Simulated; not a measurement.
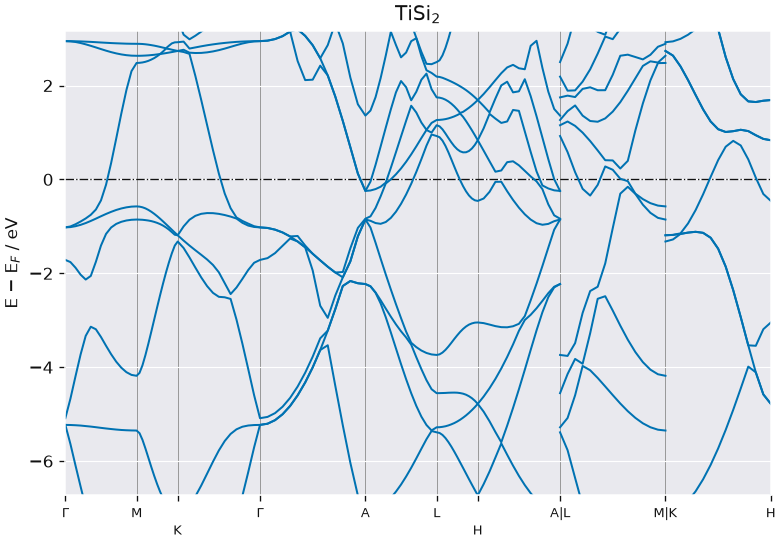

Describe the figure.

Band structure of AlB2-type TiSi2, space group P6/mmm, 3 atoms in the cell (a = 4.375 Å, c = 2.561 Å (hexagonal axes)). PBEsol, Ti d U = 1 eV, built-in PAW, no spin polarisation, no spin-orbit coupling, 7×7×10 k mesh, 420 eV cutoff, Fermi-Dirac smearing of 0.05 eV. Energies are counted from the Fermi level.

A metal: bands cross the Fermi level along this path. At A the nearest levels lie 0.25 eV below and 1.36 eV above the Fermi level.

The PAW data sets were made with another functional. The cell is at −3 GPa in this functional. The cell was built by a generator and needn't be a form met in nature. Bands are joined in order of energy, so crossings between the computed points show as kinks or gaps.

Run time: the PBEsol+U band structure behind this (3 atoms in its input) took 3.1 s of wall time on 2 threads of Intel Xeon at 2.7 GHz, with a peak memory of 0.37 GiB. The host was shared with other jobs. The program was a development build.
